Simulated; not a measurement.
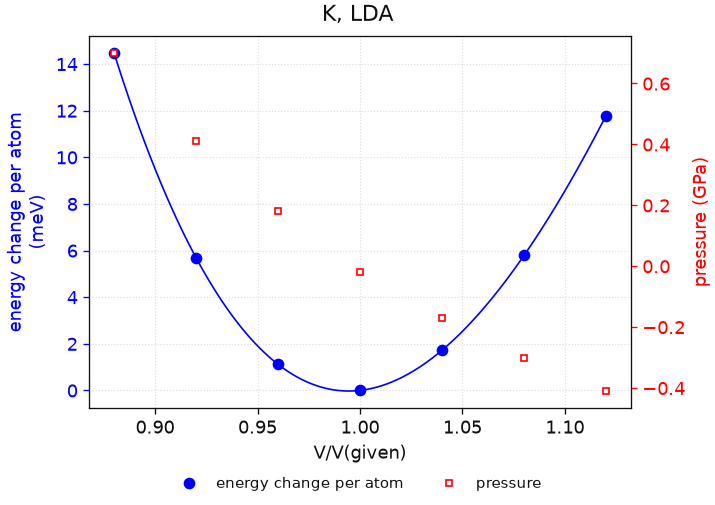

The picture above shows the energy change per atom and pressure against V/V(given) for K, space group Fm-3m (No. 225).

The given structure:
```
K
1.0
     0.00000    3.18639    3.18639
     3.18639    0.00000    3.18639
     3.18639    3.18639    0.00000
K
1
Direct
  0.00000 0.00000 0.00000
```

How it was computed, with an electronic-structure code: plane-wave DFT, scalar-relativistic PAW made under PBE with cores redone for the functional, no dispersion; the given relaxed cell is scaled uniformly, energy at zero smearing counts from the unscaled cell, pressure at the given Fermi-Dirac smearing is positive in compression. Level: LDA, no spin polarisation.

- wave cutoff: 420 eV
- smearing width: 0.1 eV
- k mesh: 10×10×10

V(given) is 64.70 Å³/atom.

> What equilibrium volume and bulk modulus follow from the curve?

A third-order Birch–Murnaghan fit gives V0 = 64.35 Å³/atom, B0 = 4.48 GPa and B′ = 3.8.

> What does the pressure do across the range?

It falls from 0.70 GPa at V/V(given) 0.88 to −0.41 GPa at 1.12, and changes sign near 1.00.

Timing: 7 timed runs behind this took 0.74 to 1.2 s of wall time each (median 0.98 s), on 2 threads of Arm Neoverse V1. The hosts were shared, and the program was a development build.
